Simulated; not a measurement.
Consider CdPtC6N6.

CdPtC6N6, 56 atoms, a = 10.94 Å, b = 10.94 Å, c = 10.94 Å, α = 90.00°, β = 90.00°, γ = 90.00°.

Space group Fm-3m.

The calculation used DFT, PBE, plane-wave PAW, default files, with spin-orbit coupling.

**What can the converged valence pseudo-density and electron localisation function tell about the bonding?**

C–N (1.16 Å): ρ is about 3.6 e/Å³ halfway; the ELF peaks at about 0.85 between the atoms (inside overlapping PAW spheres, so only a guide): a short, multiple covalent bond.
Pt–C (2.01 Å): the density is about 1 e/Å³ at the midpoint; the ELF peaks at about 0.90 in the valence shell of C, 0.6 Å from its nucleus, and is about 0.30 at the midpoint.
Cd–N (2.31 Å): ρ at the midpoint is about 0.4 e/Å³; the ELF peaks at about 0.90 in the valence shell of N, 0.7 Å from its nucleus, and drops to about 0.10 between the two atoms (no shared electron pair shows on this line).

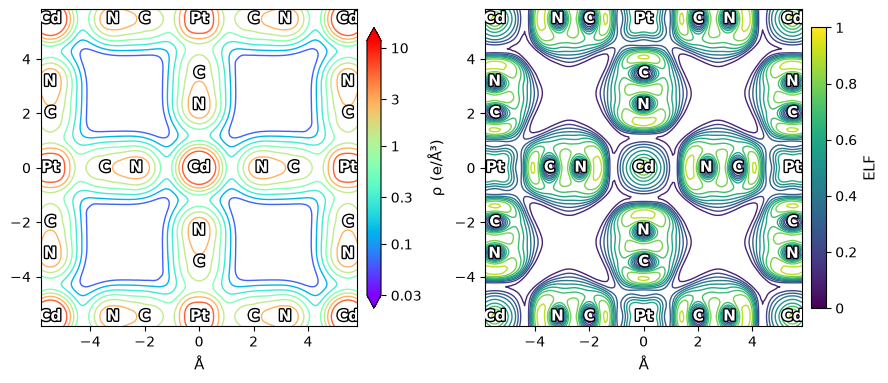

Computed valence pseudo-density and electron localisation function on the (010) plane of the conventional cell, in this order. 

In a PAW calculation such maps are meaningful between the atoms, not at the nuclei.

Run time: the run behind this (14 atoms in its input) took 3.3 min (wall time) on one thread of Arm Neoverse V1, with a peak memory of 1.4 GiB. The command was `dft run input.yaml --threads 1 --pin off --max-ram 3072MiB --backend cpu --events-out ev --progress --plain --runs-dir out`. The host was shared with other jobs. The program was a development build.
